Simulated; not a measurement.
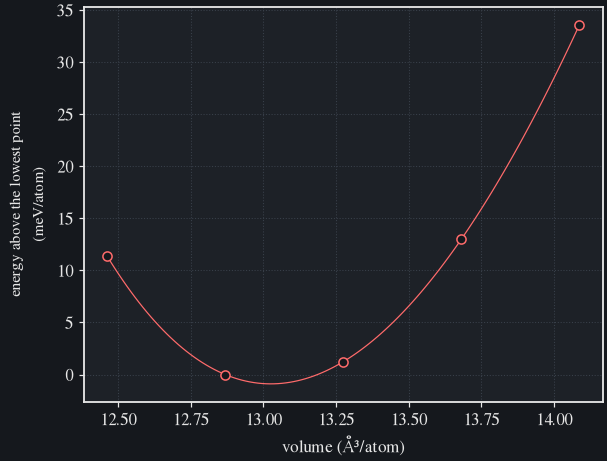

Plotted: energy above the lowest point against volume for CdO, space group Fm-3m (No. 225) (one of a set of cubic test structures, which need not be the stable phase).

Method: equation of state of a cubic crystal from periodic Kohn-Sham density functional theory without spin, third-order Birch-Murnaghan fit to the free energies; pressure corrected for the finite basis (development build). Level: r2SCAN.

- structure type: rock salt
- atoms in cell: 2
- space group number: 225
- lattice centring: face-centred primitive
- k mesh: 12×12×12
- occupation method: Fermi–Dirac
- occupation width: 0.1 eV
- wave cutoff: 1050 eV
- datasets: hand-made PAW
- density tolerance: 1e−09 eV
- bands: 17
- density cutoff ratio: 5
- search for lower states: default
- xc grid level: 2

From this curve and the settings, what does the calculation give for the pressure at the same points?

The pressure falls from 7.3 GPa at volume 12.46 Å³/atom to −9.7 GPa at 14.09 Å³/atom, and changes sign near 13.03 Å³/atom.

```csv
volume (Å³/atom),pressure (GPa)
12.46,7.3
12.87,1.8
13.28,-2.7
13.68,-6.5
14.09,-9.7
```
